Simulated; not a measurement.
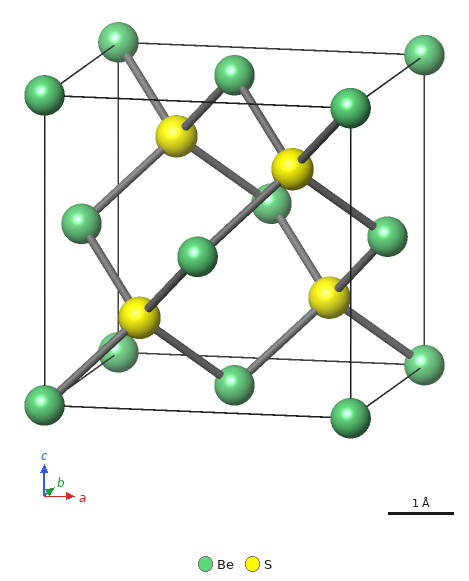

Phonons of solid BeS (a generated structure), at the zone centre. The picture is a ball-and-stick view of the conventional cell (4 times the calculation's cell), seen slightly off an axis. Lengths and directions refer to the drawn axes.

The calculation used DFT PBE, scalar-relativistic, plane waves, PAW.

Input
```yaml
crystal:
  lattice:
    - [0.0, 2.4380675047, 2.4380675047]
    - [2.4380675047, 0.0, 2.4380675047]
    - [2.4380675047, 2.4380675047, 0.0]
  atoms:
    - { symbol: Be, position: [0.0, 0.0, 0.0] }
    - { symbol: S, position: [0.75, 0.75, 0.75] }
basis:
  ecutwfc: 420
kpoints:
  mp_grid: { grid: [8, 8, 8] }
hamiltonian:
  xc: pbe
scf:
  occupations: { method: fixed }
output:
  eigenvalues: true
phonons:
  method: dfpt
  dielectric: true
  rigid_motions: translations
  eigenvectors: true
  qmesh: [4, 4, 4]
  temperatures: { t_max: 1000, t_step: 100 }
  qpath:
    path:
      - [[0.0, 0.0, 0.0], [-0.5, -0.5, 0.0], [-0.375, -0.375, 0.25]]
      - [[-0.375, 0.0, 0.375], [0.0, 0.0, 0.0], [0.0, 0.0, 0.5], [-0.5, -0.25, 0.25], [-0.5, -0.5, 0.0]]
    npoints: 8
```

Run as
```bash
dft run input.yaml --threads 1 --pin off --max-ram 2048MiB --backend cpu --events-out ev --progress --plain --runs-dir out
```

Frequencies are those without the non-analytic (LO–TO) term.

Question: Give the spectrum at this point.

Answer: The calculation's cell holds 2 atoms, so there are 3 optical modes, in 1 level. The optical modes span T₂. No level is unstable.

```csv
level,symmetry,frequency (cm⁻¹),activity
1,T₂,558,infrared- and Raman-active
```

The displacement patterns (one member of each degenerate set):

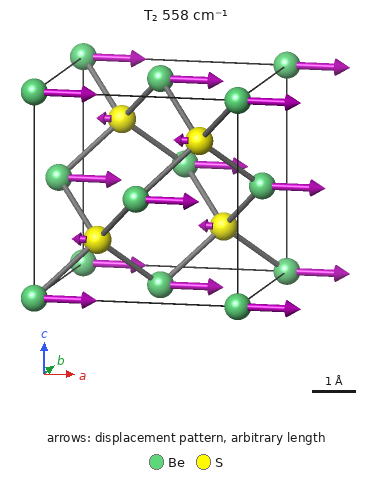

The PBE phonon run behind this took 44 s of wall time on one thread of Intel Xeon 6975P-C (Granite Rapids), with a peak memory of 0.65 GiB. The host was shared, so the time is rough. The program was a development build.
